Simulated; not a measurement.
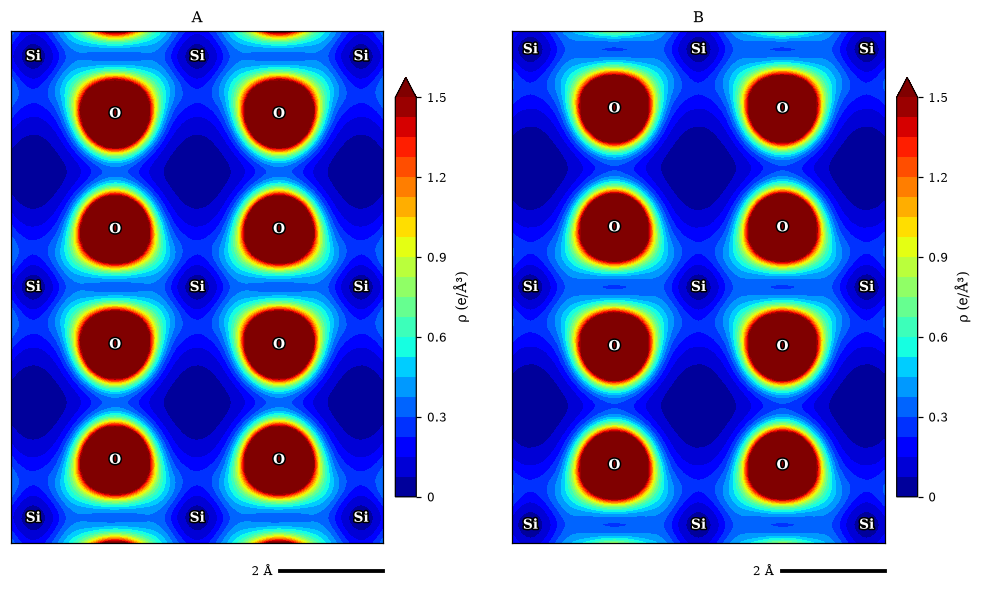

SiO2. The valence electron density of two cells that differ in size and shape, on the (011̄) plane of each (indices in the axes of the calculation cell), at one length scale and on one colour scale: B has 8.2 Å³ an atom and A 7.6.

Theory: DFT, HSE06, plane waves, PAW.

The density is the valence pseudo-density of a PAW calculation; it isn't the true density close to the nuclei.

The larger cell:

```cif
data_structure
_symmetry_space_group_name_H-M 'P 1'
_symmetry_Int_Tables_number 1
_cell_length_a 3.2661
_cell_length_b 3.2661
_cell_length_c 3.2661
_cell_angle_alpha 60.000
_cell_angle_beta 60.000
_cell_angle_gamma 60.000
_cell_volume 24.64
loop_
_atom_site_label
_atom_site_type_symbol
_atom_site_fract_x
_atom_site_fract_y
_atom_site_fract_z
_atom_site_occupancy
Si1 Si 0.00000 0.00000 0.00000 1
O1 O 0.25000 0.25000 0.25000 1
O2 O 0.75000 0.75000 0.75000 1
```

The smaller cell: a = 3.184 Å, b = 3.184 Å, c = 3.170 Å, α = 60.15°, β = 60.15°, γ = 59.71°.

Question: What does the compression do to the bonding and the properties?

Answer: From the larger cell to the smaller, the shortest Si–O contact goes from 2.00 to 1.95 Å, and the density at its midpoint from 0.6 to 0.67 e/Å³; the pressure goes from −20 to 2.7 GPa; the Kohn–Sham gap goes from 2.9 eV to 3.5 eV.

Timing: of two timed runs behind this (HSE06 single point; inputs of 3 atoms), the shorter needed 21 s of wall time and the longer 23 s, on 2 threads of Arm Neoverse V1. Launch command: `dft run input.yaml --threads 2 --pin off --max-ram 2211MiB --backend cpu --events-out ev --progress --plain --runs-dir out`. The hosts were shared, and the program was a development build.
